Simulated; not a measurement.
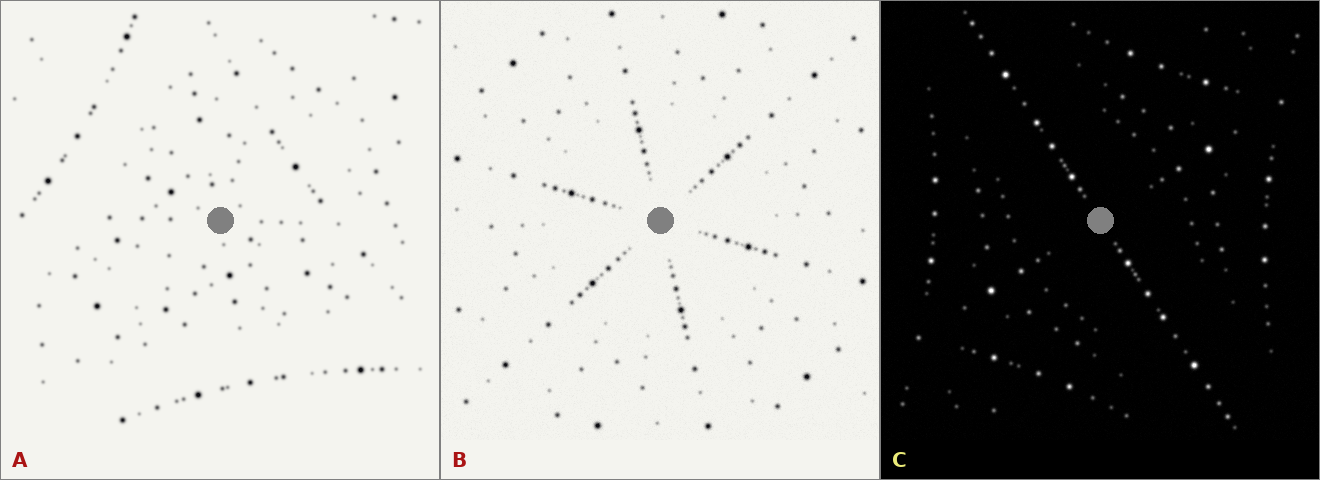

Simulated back-reflection Laue patterns (white X-rays, 0.45 to 2.2 Å, flat plate covering ±45° about the beam, kinematic intensities, seen from the source). Crystal: Sb, space group P6_3/mmc (No. 194), a = 5.185 Å, c = 6.335 Å (hexagonal axes). Structure: the end point of a relaxation with DFT PBEsol, scalar-relativistic, plane waves, PAW; the starting structure was generated, so it need not be a known form of this composition.

Q: The directions [001], [100], [101] point towards the source, in some order. Which is which?

A: A: [101], symmetry m (one mirror line). B: [001], symmetry 6mm (a sixfold axis with mirror lines). C: [100], symmetry 2mm (a twofold axis with two mirror lines). The Laue class is 6/mmm.

The PBEsol cell relaxation behind this (4 atoms in its input) took 1.7 min (wall time) on one thread (processor not recorded). The program was a development build.
